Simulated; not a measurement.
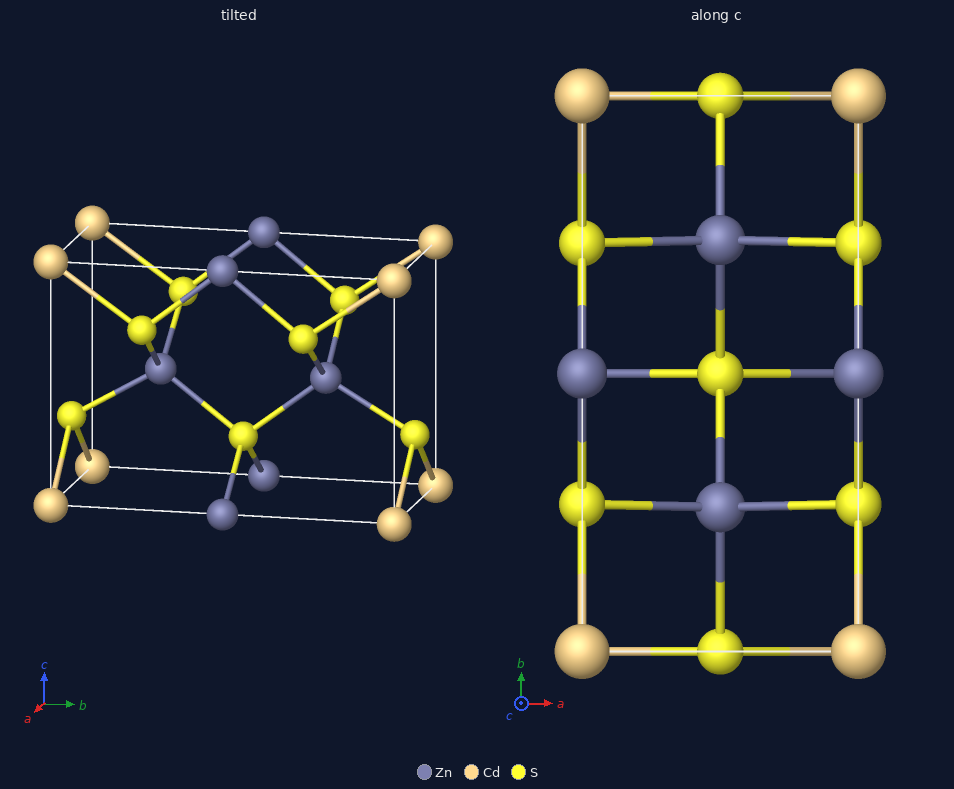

A ball-and-stick rendering, viewed slightly off an axis and along the c axis. The wireframe shows the conventional unit cell. Cell: a = 3.92 Å, b = 7.88 Å, c = 5.57 Å, α = 90.00°, β = 90.00°, γ = 90.00°.

Starting structure: a structure type filled with these elements by a generator (whether the compound takes this form wasn't checked). Earlier steps of the study, as a rule a relaxation of our own, may have changed the cell and positions, so they can lie some per cent off the listed ones. It was run through an electronic-structure code as a DFT input.

> In words:

Its composition is Zn₃CdS₄. The atoms follow space group Pmm2 (No. 25); the Bravais lattice is primitive orthorhombic. With Z = 1, the cell contains 3 Zn, 1 Cd, 4 S. Zn is coordinated by four S in a tetrahedral arrangement at about 2.4 Å. Cd is coordinated by four S in a tetrahedral arrangement at about 2.5 Å. S takes three kinds of site: 1c with two Zn and two Cd in a distorted tetrahedral arrangement (about 2.4 Å to Zn, 2.5 Å to Cd); 2g with three Zn and one Cd in a distorted tetrahedral arrangement (about 2.4 Å to Zn, 2.5 Å to Cd); 1d with four Zn in a tetrahedral arrangement at about 2.4 Å. The bonds build a three-dimensional framework.

The calculation used an electronic-structure code, DFT r2SCAN, scalar-relativistic, plane waves, PAW, with E_cut = 500 eV, 8×4×6 k-mesh, Gaussian smearing of 0.02 eV, no spin polarisation.

> What is the electronic character?

A semiconductor at this level, with a gap of 2.15 eV, direct.

> How charged are the atoms, by the Bader scheme?

Zn +0.97 e; Cd +0.93 e; S -0.96 e.

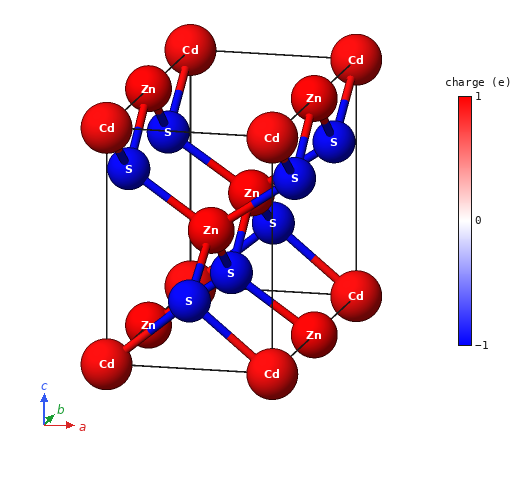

The atoms coloured by those charges. The run's cell of 8 atoms is drawn.

> Is this an equilibrium geometry for the method given?

No. The largest force is 0.04 eV/Å, on S. The pressure is -2.0 GPa, so the cell would contract.

Timing: the r2SCAN single point behind this (8 atoms in its input) took 69 s (wall time) on 4 threads of Intel Xeon 6975P-C (Granite Rapids), with a peak memory of 1.9 GiB. The command was `dft run input.yaml --threads 4 --pin off --max-ram 8192MiB --backend cpu --events-out ev --progress --plain --runs-dir out`. The host was shared, and the program was a development build.
